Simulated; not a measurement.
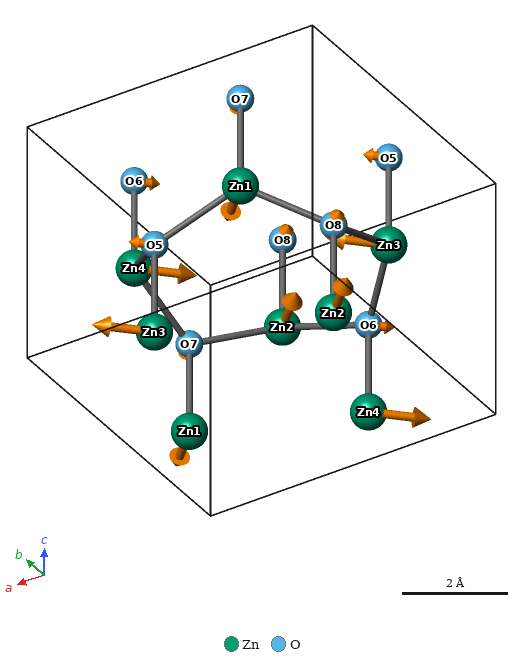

One vibrational mode of crystalline ZnO (a generated structure) at the zone centre. The orange arrows give the relative displacements of the atoms. Style: ball-and-stick. Shown: the conventional cell (2 times the calculation's cell), from a free direction. Lengths and directions refer to the drawn axes.

All numbers below come from an electronic-structure code, DFT PBE, scalar-relativistic, plane waves, PAW. (plane-wave cutoff 420 eV; k-point mesh 8 × 8 × 8; occupations fixed; no spin polarisation)

Frequencies are those without the non-analytic (LO–TO) term.

Question: Give the symmetry, activity and frequency of this mode.

Answer: This is the A₂ mode at 108 cm⁻¹, optical level 2 of 13, counted from below (close levels taken together), silent by symmetry (neither infrared- nor Raman-active). Atoms of one kind move against one another, with no net shift of any sublattice; it mainly bends the O–Zn bonds; the kinetic energy is shared as Zn 98 %, O 2 %.

Run time: the PBE phonon run behind this needed 23 min on 4 threads of Arm Neoverse V2, with a peak memory of 4.9 GiB. The command was `dft run input.yaml --threads 4 --pin off --max-ram 8192MiB --backend cpu --events-out ev --progress --plain --runs-dir out`. The host was shared, so the time is rough. The program was a development build.
